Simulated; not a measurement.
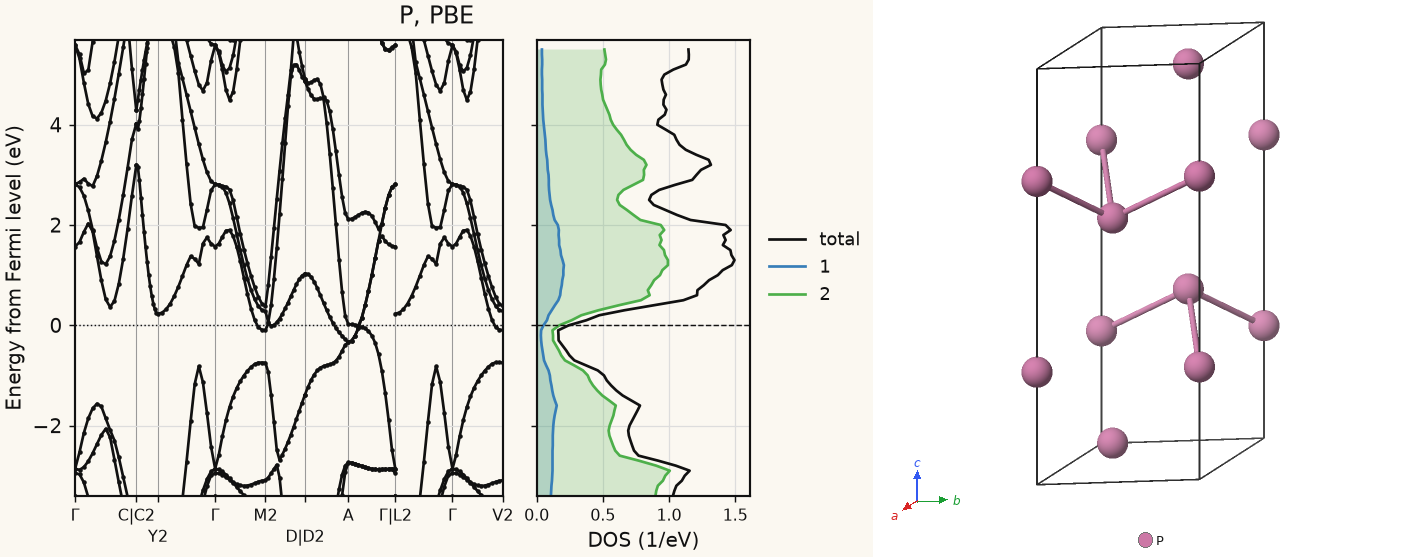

Band structure and density of states, beside the structure. Energies are counted from the Fermi level. The partial curves are projected on Löwdin-orthogonalised atomic shells.

System: P, space group C2/m, 2 atoms in the cell; a = 3.48 Å, b = 3.48 Å, c = 3.67 Å, α = 118.33°, β = 118.33°, γ = 60.01°.

Computed with an electronic-structure code: DFT PBE, scalar-relativistic, plane waves, PAW, no spin polarisation, 20×20×18 k mesh, 420 eV cutoff, Gaussian smearing of 0.1 eV.

Q: Assign each number in the legend. The candidates: P 3p, P 3s.

A: 1 is P 3s; 2 is P 3p.

Q: Is there a gap at the Fermi level?

A: A metal: bands cross the Fermi level along this path.

The structure is an invented one, so it need not be a known or stable phase.

Time and hardware: the PBE single point behind this (2 atoms in its input) took 1.8 min of wall time on one thread of Arm Neoverse V1, with a peak memory of 1.1 GiB. The host was shared, so the time is rough. The program was a development build.
